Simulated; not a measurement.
# MnS (Pm-3m): single point with PBE

Aim: the single point of MnS with PBE.

Program: an electronic-structure code. These are calculated values, not measurements. Logs are shortened: lines on timing, memory, paths and dates and some standing lists are left out, and cuts for length are marked.

## (1) The structure

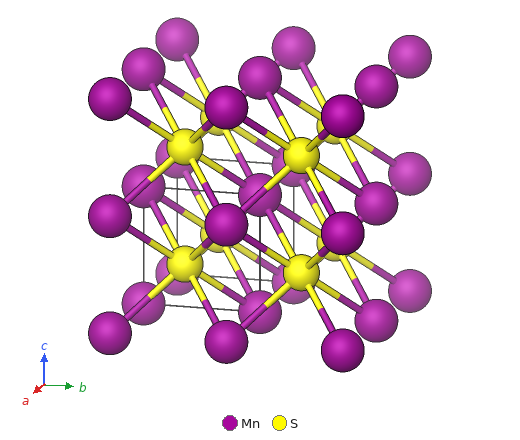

The structure, seen slightly off an axis (manganese purple, sulfur yellow).

Measurements of this composition are mostly on another form, of space group No. 225.

## (2) Single point, PBE, collinear spin, ferromagnetic start

input.yaml

```yaml
crystal:
  lattice:
    - [3.21165992, 0.0, 0.0]
    - [0.0, 3.21165992, 0.0]
    - [0.0, 0.0, 3.21165992]
  atoms:
    - { symbol: Mn, position: [0.0, 0.0, 0.0], spin: 5.5 }
    - { symbol: S, position: [0.5, 0.5, 0.5] }
hamiltonian:
  xc: pbe
  pseudopotentials: { kind: paw }
magnetization:
  spin_polarized: true
kpoints:
  mp_grid: { grid: [8, 8, 8] }
scf:
  occupations: { method: fermi_dirac, width: 0.05 }
output:
  forces: true
  stress: true
  eigenvalues: true
  write_density: true
  write_potential: true
  elf: true
  volumetric_format: npy
```

Potentials or basis: built-in PAW.

On the command line:

```bash
$ dft run input.yaml --threads 2 --pin off --max-ram 5120MiB --backend cpu --events-out ev --progress --plain --runs-dir out
```

What it wrote:

```text
Warning: where an SCF of this run starts from atoms to list the orders of its open shells, Mn (site 0, from 0) starts with 5.00 μB on its 3d shell, in the place of the 5.50 μB that the deck gives it: its open shells can hold no more by Hund's first rule. To start from spheres of the given moment, type scf.initial_density.shell_occupations: []
Warning: RAYON_NUM_THREADS=2 ignored (pool sized by the plan → 2); use --threads N
Engine: dft, x86_64-unknown-linux-gnu
Pseudopotentials: kind: paw
Pseudopotential: Mn, paw, valence charge 15, recommended cutoff 420 eV (normal), Mn.paw
Pseudopotential: S, paw, valence charge 6, recommended cutoff 420 eV (normal), S.paw
Functional definition: PBE
  parameter kappa = 0.804
  parameter beta = 0.06672455060314922
  exchange = pbe_x(kappa = kappa, mu = beta*pi^2/3)
  correlation = pbe_c(beta = beta)
Crystal: 2 atoms, lattice volume = 33.127 Å³
Basis set: ecut = 420 eV, 619 PW (Γ), exchange–correlation on 48×48×48 points (8 copies of the dense FFT grid, shifted against one another)
Bands: 18, of which v1, the nominal top of the filled ones, is band 11 counted from 1 (10 counted from 0)
Symmetry: 48 space group operations
Space group: Pm-3m (ITA 221), of the structure as read, at distance tolerance 3.2e-5 Å
Magnetic group: BNS 221.92 (UNI 1594), of the structure as read, at distance tolerance 3.2e-5 Å
k-points: 35 of 512
Non-local potential: Mn, projectors of the file, l = 0: 3, l = 1: 2, l = 2: 3, l = 3: 1
Non-local potential: S, projectors of the file, l = 0: 2, l = 1: 2, l = 2: 2
PAW form: soft (Blöchl's): semilocal exchange-correlation on the pseudo side does not see the compensation charge
PAW one-centre angular grid: Mn, 590 points (default); XC on 64 Gauss nodes
PAW one-centre angular grid: S, 110 points (default); XC on 64 Gauss nodes
Initial density: superposition of atomic densities (chi_scale 0.1, normalization cell, long waves kept (reshape's long-wave potential 0.00 eV rms))
Starting moments: Σ|m| = 5.5 μB on 1 of 2 sites
Initial wavefunctions: pseudopotential atomic-orbital guess
Functional: x = pbe(κ = 0.804, μ = 0.2195149727645171), c = pbe(β = 0.06672455060314922)
SCF iter   1: F=—  HF=-4800.755949 eV  |F-HF|=—  |Δ(HF+E_count)|=         —  Δρ=8.12e-2 (↑3.05e-2 ↓8.12e-2)  dr2=3.46e0  dr2_m=3.16e-1  M=4.047 μB ∫|m|=4.200 μB  β_m=0.30  ethr=3.10e-3  ⟨swp⟩=4.9  Hψ=5660  notcnv=0
Mixer restart at iter 1: flushing history
preconditioner: auto → none  [metal: Δε(μ)=0.004 eV  Ē_g=10.131 eV  σ=0.050 eV  W_gap=0.02  n_scr=6 (ndim 8)  ℏωp=23.3 eV  f_vac=0.000  D(μ)=3.05/eV (n_scr^D=32)  sad-step TF]
SCF iter   2: F=—  HF=-4800.803351 eV  |F-HF|=—  |Δ(HF+E_count)|=   4.74e-2  Δρ=4.17e-2 (↑1.01e-2 ↓4.17e-2)  dr2=6.55e-1  dr2_m=1.47e-1  M=4.214 μB ∫|m|=4.262 μB  β_m=0.41  ethr=3.10e-3  ⟨swp⟩=2.8  Hψ=2789  notcnv=0  defer=92
SCF iter   3: F=—  HF=-4800.859374 eV  |F-HF|=—  |Δ(HF+E_count)|=   5.60e-2  Δρ=1.24e-2 (↑8.40e-3 ↓1.24e-2)  dr2=2.86e-2  dr2_m=2.63e-2  M=4.325 μB ∫|m|=4.331 μB  β_m=0.61  ethr=3.10e-3  ⟨swp⟩=2.0  Hψ=2050  notcnv=0  defer=98
SCF iter   4: F=—  HF=-4800.852822 eV  |F-HF|=—  |Δ(HF+E_count)|=   6.55e-3  Δρ=2.63e-3 (↑2.63e-3 ↓1.67e-3)  dr2=3.03e-3  dr2_m=2.54e-4  M=4.362 μB ∫|m|=4.365 μB  β_m=0.67  ethr=1.36e-4  ⟨swp⟩=2.2  Hψ=2486  notcnv=0  defer=102
SCF iter   5: F=—  HF=-4800.853550 eV  |F-HF|=—  |Δ(HF+E_count)|=   7.28e-4  Δρ=2.10e-3 (↑1.24e-3 ↓2.10e-3)  dr2=1.95e-3  dr2_m=5.96e-4  M=4.394 μB ∫|m|=4.397 μB  β_m=0.65  ethr=1.44e-5  ⟨swp⟩=2.4  Hψ=2160  notcnv=0  defer=106
SCF iter   6: F=—  HF=-4800.853441 eV  |F-HF|=—  |Δ(HF+E_count)|=   1.08e-4  Δρ=3.25e-4 (↑2.98e-4 ↓3.25e-4)  dr2=3.28e-5  dr2_m=1.55e-5  M=4.389 μB ∫|m|=4.392 μB  β_m=0.82  ethr=9.29e-6  ⟨swp⟩=2.0  Hψ=1526  notcnv=0  defer=108
SCF iter   7: F=—  HF=-4800.853533 eV  |F-HF|=—  |Δ(HF+E_count)|=   9.14e-5  Δρ=1.60e-4 (↑1.60e-4 ↓8.08e-5)  dr2=7.63e-6  dr2_m=2.47e-6  M=4.393 μB ∫|m|=4.395 μB  β_m=0.91  ethr=1.56e-7  ⟨swp⟩=2.0  Hψ=1822  notcnv=0  defer=108
SCF iter   8: F=—  HF=-4800.853537 eV  |F-HF|=—  |Δ(HF+E_count)|=   4.52e-6  Δρ=1.21e-4 (↑6.23e-5 ↓1.21e-4)  dr2=9.17e-6  dr2_m=1.30e-6  M=4.395 μB ∫|m|=4.398 μB  β_m=0.80  ethr=3.63e-8  ⟨swp⟩=2.0  Hψ=1927  notcnv=0  defer=108
SCF iter   9: F=—  HF=-4800.853537 eV  |F-HF|=—  |Δ(HF+E_count)|=   3.08e-7  Δρ=3.53e-5 (↑1.67e-5 ↓3.53e-5)  dr2=5.15e-7  dr2_m=1.42e-7  M=4.395 μB ∫|m|=4.397 μB  β_m=0.90  ethr=3.63e-8  ⟨swp⟩=1.8  Hψ=1452  notcnv=0  defer=108
SCF iter  10: F=—  HF=-4800.853537 eV  |F-HF|=—  |Δ(HF+E_count)|=   2.04e-9  Δρ=9.43e-6 (↑3.59e-6 ↓9.43e-6)  dr2=4.06e-8  dr2_m=8.88e-9  M=4.395 μB ∫|m|=4.397 μB  β_m=0.94  ethr=2.45e-9  ⟨swp⟩=2.1  Hψ=1479  notcnv=0  defer=108
SCF iter  11: F=-4800.853537 eV  HF=-4800.853537 eV  |F-HF|=9.09e-11  |Δ(HF+E_count)|=   1.10e-9  Δρ=2.92e-7 (↑2.76e-7 ↓2.92e-7)  dr2=1.11e-10  dr2_m=3.86e-12  M=4.395 μB ∫|m|=4.397 μB  ethr=1.94e-10  ⟨swp⟩=9.4  Hψ=7341  notcnv=0
SCF 1 converged in 11 iterations: F = -4800.853537 eV  dr2 = 1.11e-10
SCF converged after 11 iterations
Magnetization: 4.3946 μB (12.6973 up, 8.3027 down)
Absolute magnetization: 4.3973 μB (∫|ρ↑−ρ↓|, with the PAW one-centre terms)
Spin contamination: 0.1064 ħ² per cell (⟨S²⟩ above its minimum at these occupations)
Per-site moments (μB) at R_I (Å): [(4.123881714728557, 1.1473188701024728), (0.05614669378781797, 1.1473188701024728)]
Free energy (F): -4800.853537 eV
Harris-Foulkes:  -4800.853537 eV  (|F-HF|=9.09e-11)
Internal energy: -4800.835263 eV  (E = F + TS)
E sigma→0 (E₀):  -4800.844400 eV
Entropy (-TS):   -0.018274 eV (-9.137 meV/atom)
Fermi energy:    11.150992 eV
--- Per-component energies (eV) ---
  E_band       = -274.565352
  E_kinetic    = 406.106717
  E_local      = -2360.464263  (includes V_loc(G=0)·N_el)
  E_nonlocal   = 281.494044
  E_hartree    = 971.229384
  E_xc         = -207.565415
  E_vxc        = -228.632358  (∫ρ·V_xc dr)
  E_paw        = -1907.925821  (= ΣΔE_a)
  E_vpaw       = -315.527701  (= ΣTr[D̂ρ^β])
  E_aug_tail   = -0.000008  (compensation charges beyond the density's cutoff)
  E_ewald      = -1983.709902
  E_smearing   = -0.018274  (= −TS)
  E_closure    = 0.000000  (closes the sum)
  Σ components = -4800.853537   (vs F -4800.853537, Δ=0.00e0)
--- Forces (eV/Å), atoms counted from 1 ---
  atom   1  Mn    -0.00000000     0.00000000    -0.00000000
  atom   2  S      0.00000000    -0.00000000    -0.00000000
  max |Σ_I F_I| component: 2.93e-30 eV/Å
--- Stress (GPa, compression-positive) ---
       -3.836416      -0.000000       0.000000
        0.000000      -3.836416       0.000000
       -0.000000       0.000000      -3.836416
  P = ⅓ Tr σ = -3.8364 GPa (-38.364 kbar)
--- Band table (eV; the first three rows and the last of 70) ---
  k-point 0 ↑: bands = ["-70.4727", "-39.2169", "-39.2169", "-39.2169", "-3.5128", "7.4562", "7.4562", "8.6796", "8.6796", "8.6796", "9.5325", "9.5325", "9.5325", "12.0382", "17.8297", "17.8297", "24.9163", "24.9163"]
  k-point 1 ↑: bands = ["-70.4725", "-39.2204", "-39.2166", "-39.2166", "-3.3640", "7.1150", "7.4958", "8.3483", "8.3483", "8.6901", "8.7819", "9.9833", "9.9833", "12.9371", "17.8467", "18.4270", "23.0363", "23.0363"]
  k-point 2 ↑: bands = ["-70.4719", "-39.2287", "-39.2160", "-39.2160", "-2.9588", "5.6873", "7.5936", "7.9191", "7.9191", "8.6947", "8.7157", "10.7423", "10.7423", "13.9989", "17.8934", "19.2609", "20.9724", "20.9724"]
  k-point 34 ↓: bands = ["-66.0179", "-34.8715", "-34.8715", "-34.8715", "-0.2153", "6.2711", "6.2711", "6.2711", "13.1788", "13.1788", "13.6848", "13.6848", "13.6848", "14.0797", "14.0797", "14.0797", "19.0893", "29.1451"]
```

Run time: 3.4 s. Hardware: 2 threads of Intel Xeon at 2.70GHz, shared host; peak memory 0.35 GiB.

Results:

```
Free energy            : -4800.8535 eV
Pressure               : -3.8 GPa
Band gap on the k mesh : none (metal or under the smearing width)
Net moment             : 4.39 μB per cell
Absolute moment        : 4.40 μB per cell
Site moments           : Mn +4.12; S +0.06 μB
```

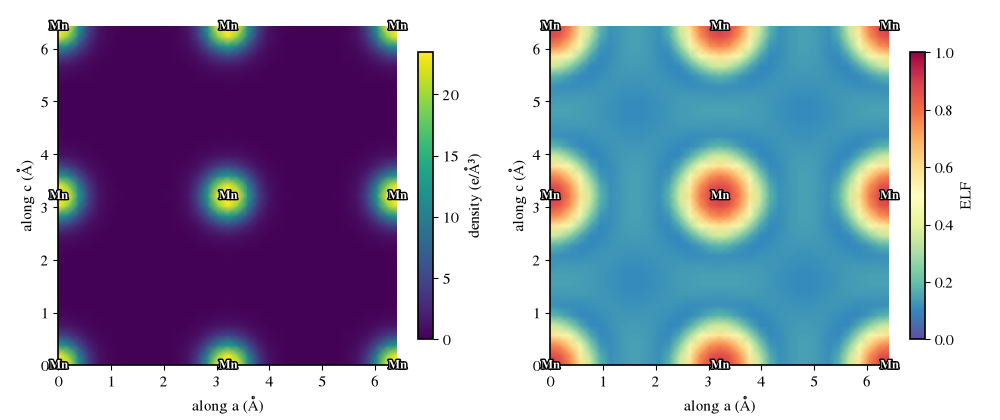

Density (left) and ELF (right) in the ac plane at y = 0.000 (fractional), which holds Mn. Only atoms in the plane are labelled; the density scale stops at 23.44 e/Å³. Both are smooth PAW fields of the valence electrons: close to the nuclei they are not physical.

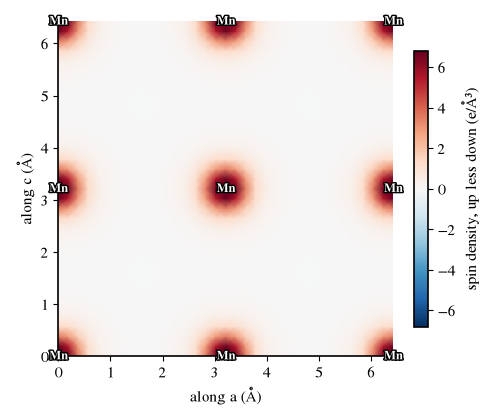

Spin density in the ac plane at y = 0.000 (fractional), which holds Mn.

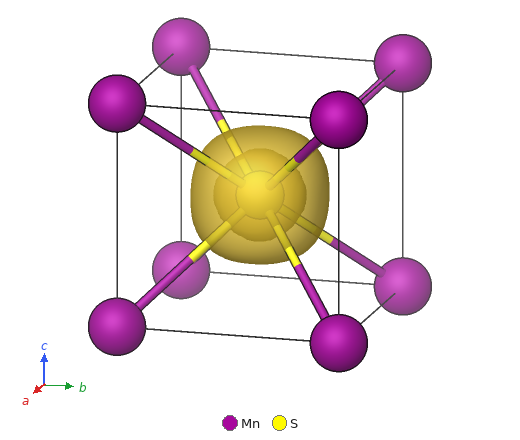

Surface of ELF = 0.80, just under the lower of the main maxima, in one cell; it is cut at the cell's faces.

The highest ELF values outside the cores: 0.86 in the shell around S, 0.8 Å from S.

Caveat: a cell with one magnetic atom can't hold antiferromagnetic order, which such compounds often take.
